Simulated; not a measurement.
**Two runs on MoS**

System: MoS (2 atoms in the cell).
Method of the first run: DFT PBEsol, scalar-relativistic, plane waves, PAW, spin-polarised.

The structure was built on a prototype by a generator; it need not be a known phase. Text and figures count atoms from 1; the logs count them from 0 in places.

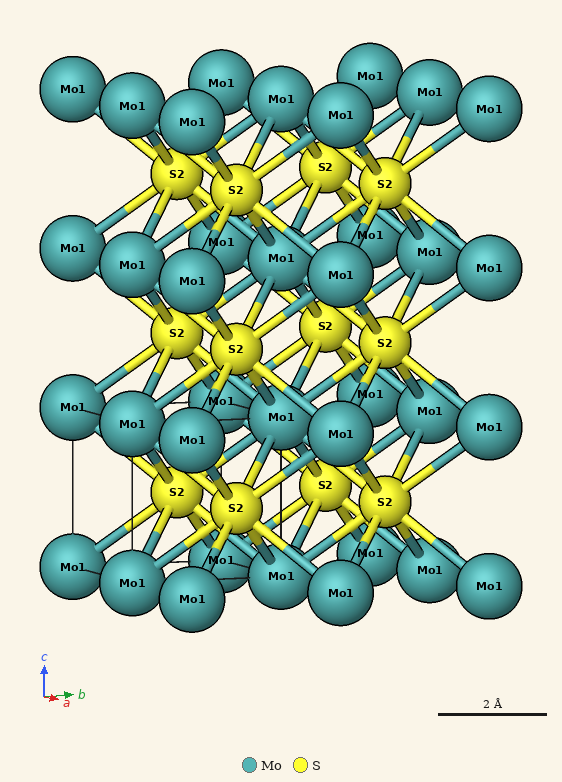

Fig. 1: The input geometry (ball-and-stick view of the cell of the calculation, repeated 2 × 2 × 3, seen slightly off an axis; atoms are numbered from 1 in the order of the input). An atom can appear more than once, as a periodic image.

## The input, the first run
```yaml
crystal:
  lattice:
    - [2.9706444822, 0.0, 0.0]
    - [0.0, 2.9706444822, 0.0]
    - [0.0, 0.0, 2.9706444822]
  atoms:
    - { symbol: Mo, position: [0.0, 0.0, 0.0], spin: 3.5 }
    - { symbol: S, position: [0.5, 0.5, 0.5] }
basis:
  ecutwfc: 420
kpoints:
  mp_grid: { grid: [14, 14, 14] }
hamiltonian:
  xc: pbesol
scf:
  occupations: { method: gaussian, width: 0.1 }
  lower_state_search: "off"
output:
  forces: true
  stress: true
  eigenvalues: true
  populations: true
magnetization:
  spin_polarized: true
```

Command:
```bash
dft run input.yaml --threads 1 --pin off --max-ram 2560MiB --backend cpu --events-out ev --progress --plain --runs-dir out
```

Hardware: 1 thread of Arm Neoverse V2, 24 GiB of memory available, shared host.

## Output, shortened to warnings, some set-up lines, iterations and results (the first run)
```
WARN: the starting moments were not kept: the SCF closed with an absolute magnetisation of 5.4e-7 μB, where they sum to 3.5 μB in size (1 site). That is at most 0.1 of that sum. Measured as dr2_m measures the in/out step, that magnetisation stands 4.7e-14 eV from none, at or under the dr2_threshold of 1.0e-7 eV: it is no larger than a step whose dr2_m would equal this threshold. The system may …
Basis set: ecut = 420 eV, 485 PW (Γ), exchange–correlation on 40×40×40 points (8 copies of the dense FFT grid, shifted against one another)
Symmetry: 48 space group operations
k-points: 120 of 2744
Initial density: superposition of atomic densities (chi_scale 0.1, normalization cell)
[...]
SCF iter   1: F=—  HF=-5782.664081 eV  |F-HF|=—  |Δ(HF+E_count)|=         —  Δρ=9.82e-2 (↑9.82e-2 ↓4.82e-2)  dr2=2.33e0  dr2_m=1.07e0  M=1.277 μB ∫|m|=1.344 μB  β_m=0.30  …
SCF iter   2: F=—  HF=-5782.258275 eV  |F-HF|=—  |Δ(HF+E_count)|=   4.06e-1  Δρ=8.22e-2 (↑8.22e-2 ↓5.07e-2)  dr2=8.31e-1  dr2_m=9.78e-1  M=1.304 μB ∫|m|=1.393 μB  β_m=0.30  …
SCF iter   3: F=—  HF=-5782.383239 eV  |F-HF|=—  |Δ(HF+E_count)|=   1.25e-1  Δρ=5.33e-2 (↑5.33e-2 ↓5.06e-2)  dr2=7.74e-2  dr2_m=6.20e-1  M=1.053 μB ∫|m|=1.166 μB  β_m=0.44  …
SCF iter   4: F=—  HF=-5782.725491 eV  |F-HF|=—  |Δ(HF+E_count)|=   3.42e-1  Δρ=3.97e-2 (↑3.97e-2 ↓3.11e-2)  dr2=5.63e-2  dr2_m=2.95e-1  M=0.734 μB ∫|m|=0.826 μB  β_m=0.59  …
SCF iter   5: F=—  HF=-5783.011588 eV  |F-HF|=—  |Δ(HF+E_count)|=   2.86e-1  Δρ=9.25e-3 (↑9.15e-3 ↓9.25e-3)  dr2=4.44e-4  dr2_m=2.01e-2  M=0.172 μB ∫|m|=0.222 μB  β_m=0.82  …
SCF iter   6: F=—  HF=-5783.035073 eV  |F-HF|=—  |Δ(HF+E_count)|=   2.35e-2  Δρ=1.53e-3 (↑1.18e-3 ↓1.53e-3)  dr2=9.06e-5  dr2_m=4.13e-4  M=0.001 μB ∫|m|=0.013 μB  β_m=0.89  …
SCF iter   7: F=—  HF=-5783.035513 eV  |F-HF|=—  |Δ(HF+E_count)|=   4.40e-4  Δρ=2.98e-4 (↑2.98e-4 ↓2.72e-4)  dr2=5.33e-6  dr2_m=1.82e-5  M=0.006 μB ∫|m|=0.007 μB  β_m=0.94  …
SCF iter   8: F=—  HF=-5783.035538 eV  |F-HF|=—  |Δ(HF+E_count)|=   2.55e-5  Δρ=4.50e-5 (↑4.00e-5 ↓4.50e-5)  dr2=7.63e-7  dr2_m=2.25e-7  M=0.001 μB ∫|m|=0.001 μB  β_m=0.92  …
SCF iter   9: F=-5783.035538 eV  HF=-5783.035538 eV  |F-HF|=3.48e-9  |Δ(HF+E_count)|=   6.78e-8  Δρ=9.80e-6 (↑7.15e-6 ↓9.80e-6)  dr2=1.25e-8  dr2_m=1.40e-8  M=-0.000 μB …
SCF iter  10: F=-5783.035538 eV  HF=-5783.035538 eV  |F-HF|=2.58e-10  |Δ(HF+E_count)|=   1.00e-8  Δρ=1.26e-6 (↑1.13e-6 ↓1.26e-6)  dr2=8.44e-11  dr2_m=3.16e-10  M=-0.000 μB …
SCF iter  11: F=-5783.035538 eV  HF=-5783.035538 eV  |F-HF|=9.09e-13  |Δ(HF+E_count)|=  3.67e-10  Δρ=6.42e-8 (↑5.54e-8 ↓6.42e-8)  dr2=5.84e-13  dr2_m=7.39e-13  M=0.000 μB …
SCF 1 converged in 11 iterations: F = -5783.035538 eV  dr2 = 5.84e-13
SCF converged after 11 iterations
Magnetization: 0.0000 μB (10.0000 up, 10.0000 down)
Absolute magnetization: 0.0000 μB (∫|ρ↑−ρ↓|, with the PAW one-centre terms)
Spin contamination: 0.0000 ħ² per cell (⟨S²⟩ above its minimum at these occupations)
Per-site moments (μB) at R_I (Å): [(1.3068270986985354e-9, 1.0612196047188738), (2.478141098260995e-7, 1.0612196047188738)]
Free energy (F): -5783.035538 eV
Harris-Foulkes:  -5783.035538 eV  (|F-HF|=9.09e-13)
Internal energy: -5783.028443 eV  (E = F + TS)
E sigma→0 (E₀):  -5783.031990 eV
Entropy (-TS):   -0.007096 eV (-3.548 meV/atom)
Fermi energy:    19.519067 eV
--- Per-component energies (eV) ---
  E_band       = -14.684342
  E_kinetic    = 555.798872
  E_local      = -888.545040  (includes V_loc(G=0)·N_el)
  E_nonlocal   = 173.983714
  E_hartree    = 307.398536
  E_xc         = -281.479823
  E_vxc        = -319.879667  (∫ρ·V_xc dr)
  E_paw        = -3728.548842  (= ΣΔE_a)
  E_vpaw       = -150.839369  (= ΣTr[D̂ρ^β])
  E_aug_tail   = 0.000050  (compensation charges beyond the density's cutoff)
  E_ewald      = -1921.907158
  E_core_change = 0.271249  (= ΣΔE_core)
  E_smearing   = -0.007096  (= −TS)
  E_closure    = 0.000000  (closes the sum)
  Σ components = -5783.035538   (vs F -5783.035538, Δ=0.00e0)
--- Forces (eV/Å), atoms counted from 1 ---
  atom   1  Mo    -0.00000000    -0.00000000     0.00000000
  atom   2  S      0.00000000    -0.00000000     0.00000000
  max |Σ_I F_I| component: 3.35e-30 eV/Å
--- Stress (GPa, compression-positive) ---
       -0.000077      -0.000000      -0.000000
        0.000000      -0.000077       0.000000
       -0.000000       0.000000      -0.000077
  P = ⅓ Tr σ = -0.0001 GPa (-0.001 kbar)
--- Löwdin populations: 2 sites ---
  site symbol       q [e]    m [muB]
     0     Mo     13.9487     0.0000
     1      S      5.8460     0.0000
  spilling = 0.010268 (of n_electrons = 20.000000)
```

The input of the second run differs as follows (lines with − go, lines with + come):
```diff
-  ecutwfc: 420
+  ecutwfc: 500
-  xc: pbesol
+  xc: r2scan
```

What does this change do to the results?

The total energies belong to different methods, so their difference says nothing on which is more stable or more accurate. The pressure goes from 0.00 to 6.84 GPa. The functional changes from PBEsol to r2SCAN. The SCF takes 16 iterations against 11. The plane waves at Γ go from 485 to 691. On the same kind of shared host the second run took about 3.8 times as long.

## Output, shortened to warnings, some set-up lines, iterations and results (the second run)
```
WARN: the starting moments were not kept: the SCF closed with an absolute magnetisation of 7.1e-6 μB, where they sum to 3.5 μB in size (1 site). That is at most 0.1 of that sum. Measured as dr2_m measures the in/out step, that magnetisation stands 1.0e-11 eV from none, at or under the dr2_threshold of 1.0e-7 eV: it is no larger than a step whose dr2_m would equal this threshold. The system may …
Basis set: ecut = 500 eV, 691 PW (Γ), exchange–correlation on 96×96×96 points (64 copies of the dense FFT grid, shifted against one another)
Symmetry: 48 space group operations
k-points: 120 of 2744
Initial density: superposition of atomic densities (chi_scale 0.1, normalization cell)
[...]
SCF iter   1: F=-5872.007619 eV  HF=-5873.098005 eV  |F-HF|=1.09e0  |Δ(HF+E_count)|=         —  Δρ=8.20e-2 (↑8.20e-2 ↓4.04e-2)  dr2=2.16e0  dr2_τ=1.14e-1  dr2_m=6.73e-1  …
SCF iter   2: F=-5872.721137 eV  HF=-5872.740558 eV  |F-HF|=1.94e-2  |Δ(HF+E_count)|=   3.57e-1  Δρ=6.77e-2 (↑6.77e-2 ↓4.03e-2)  dr2=8.87e-1  dr2_τ=5.84e-3  dr2_m=6.01e-1  …
SCF iter   3: F=-5873.415106 eV  HF=-5873.144990 eV  |F-HF|=2.70e-1  |Δ(HF+E_count)|=   4.04e-1  Δρ=3.37e-2 (↑3.37e-2 ↓3.09e-2)  dr2=6.26e-2  dr2_τ=1.28e-2  dr2_m=2.25e-1  …
SCF iter   4: F=-5873.538945 eV  HF=-5873.412528 eV  |F-HF|=1.26e-1  |Δ(HF+E_count)|=   2.68e-1  Δρ=2.05e-2 (↑2.05e-2 ↓1.81e-2)  dr2=2.91e-2  dr2_τ=3.20e-3  dr2_m=7.81e-2  …
SCF iter   5: F=-5873.671531 eV  HF=-5873.610839 eV  |F-HF|=6.07e-2  |Δ(HF+E_count)|=   1.98e-1  Δρ=8.57e-3 (↑8.57e-3 ↓5.51e-3)  dr2=5.26e-3  dr2_τ=1.65e-3  dr2_m=1.03e-2  …
[... 7 lines ...]
SCF iter  13: F=-5873.709882 eV  HF=-5873.709881 eV  |F-HF|=8.54e-7  |Δ(HF+E_count)|=   5.06e-6  Δρ=9.04e-6 (↑5.87e-6 ↓9.04e-6)  dr2=1.67e-8  dr2_τ=1.34e-9  dr2_m=6.92e-9  …
SCF iter  14: F=-5873.709882 eV  HF=-5873.709882 eV  |F-HF|=6.03e-8  |Δ(HF+E_count)|=   9.26e-7  Δρ=2.66e-6 (↑2.64e-6 ↓2.66e-6)  dr2=1.52e-9  dr2_τ=1.25e-10  dr2_m=1.08e-9  …
SCF iter  15: F=-5873.709882 eV  HF=-5873.709882 eV  |F-HF|=7.31e-10  |Δ(HF+E_count)|=   7.15e-8  Δρ=6.46e-7 (↑6.46e-7 ↓6.04e-7)  dr2=3.99e-11  dr2_τ=2.52e-12  dr2_m=6.88e-11 …
SCF iter  16: F=-5873.709882 eV  HF=-5873.709882 eV  |F-HF|=5.64e-11  |Δ(HF+E_count)|=  7.57e-10  Δρ=2.62e-7 (↑2.62e-7 ↓1.34e-7)  dr2=1.44e-11  dr2_τ=3.98e-13  dr2_m=2.42e-12 …
SCF 1 converged in 16 iterations: F = -5873.709882 eV  dr2 = 1.44e-11
this state was not tested for a lower state beside it, because the mixer in use, unlike msr1, does not test its closes by its own steps (another_mixer; see scf.mixing.algorithm and scf.lower_state_search)
SCF converged after 16 iterations
Magnetization: 0.0000 μB (10.0000 up, 10.0000 down)
Absolute magnetization: 0.0000 μB (∫|ρ↑−ρ↓|, with the PAW one-centre terms)
Spin contamination: 0.0000 ħ² per cell (⟨S²⟩ above its minimum at these occupations)
Per-site moments (μB) at R_I (Å): [(3.7388218879549322e-6, 1.0612196047188738), (-8.408105956512544e-7, 1.0612196047188738)]
Free energy (F): -5873.709882 eV
Harris-Foulkes:  -5873.709882 eV  (|F-HF|=5.64e-11)
Internal energy: -5873.702839 eV  (E = F + TS)
E sigma→0 (E₀):  -5873.706360 eV
Entropy (-TS):   -0.007043 eV (-3.522 meV/atom)
Fermi energy:    19.695418 eV
--- Per-component energies (eV) ---
  E_band       = -28.006378
  E_kinetic    = 555.551436
  E_local      = -885.461332  (includes V_loc(G=0)·N_el)
  E_nonlocal   = 171.833481
  E_hartree    = 306.884506
  E_xc         = -272.811470
  E_vxc        = -354.529164  (∫ρ·V_xc dr)
  E_paw        = -3827.461331  (= ΣΔE_a)
  E_vpaw       = -150.642732  (= ΣTr[D̂ρ^β])
  E_aug_tail   = -0.000000  (compensation charges beyond the density's cutoff)
  E_vtau       = 21.472916  (kinetic-family band-sum trace: ∫τ·v_τ [+ j·A + Jᵃ·Aᵃ] dr)
  E_ewald      = -1921.907158
  E_core_change = -0.330970  (= ΣΔE_core)
  E_smearing   = -0.007043  (= −TS)
  E_closure    = -0.000000  (closes the sum)
  Σ components = -5873.709882   (vs F -5873.709882, Δ=0.00e0)
--- Forces (eV/Å), atoms counted from 1 ---
  atom   1  Mo     0.00000000     0.00000000     0.00000000
  atom   2  S      0.00000000    -0.00000000     0.00000000
  max |Σ_I F_I| component: 4.34e-30 eV/Å
--- Stress (GPa, compression-positive) ---
        6.838510      -0.000000       0.000000
       -0.000000       6.838510       0.000000
       -0.000000       0.000000       6.838510
  P = ⅓ Tr σ = 6.8385 GPa (68.385 kbar)
--- Löwdin populations: 2 sites ---
  site symbol       q [e]    m [muB]
     0     Mo     13.9089     0.0000
     1      S      5.8940    -0.0000
  spilling = 0.009856 (of n_electrons = 20.000000)
```

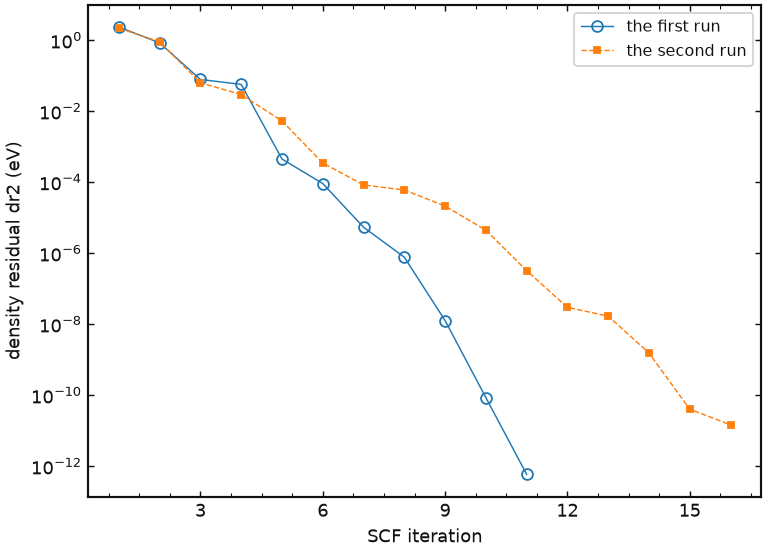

Fig. 2: Convergence of the two runs: density residual dr2 against the SCF iteration. The first run takes 11 iterations in all, and the second run takes 16.

## The two runs side by side

```tsv
quantity	the first run	the second run
outcome	converged	converged
free energy per atom (eV)	−2891.5178	−2936.8549
energy per atom, smearing taken to zero (eV)	−2891.5160	−2936.8532
gap on the mesh (eV)	0.00	0.00
net moment of the cell (μB)	0.00	0.00
absolute moment of the cell (μB)	0.00	0.00
pressure (GPa)	0.00	6.84
largest force (eV/Å)	0.000	0.000
SCF iterations	11	16
irreducible k-points	120	120
plane waves at Γ	485	691
wall time (shared host)	6.9 s	26 s
```

For the first run: Warnings: starting moments were lost or changed. For the second run: The electronic state found may not be the lowest one. Warnings: starting moments were lost or changed; no lower state was ruled out. The cell is under a pressure of 6.8 GPa at this level, so it is not at its volume of zero pressure.
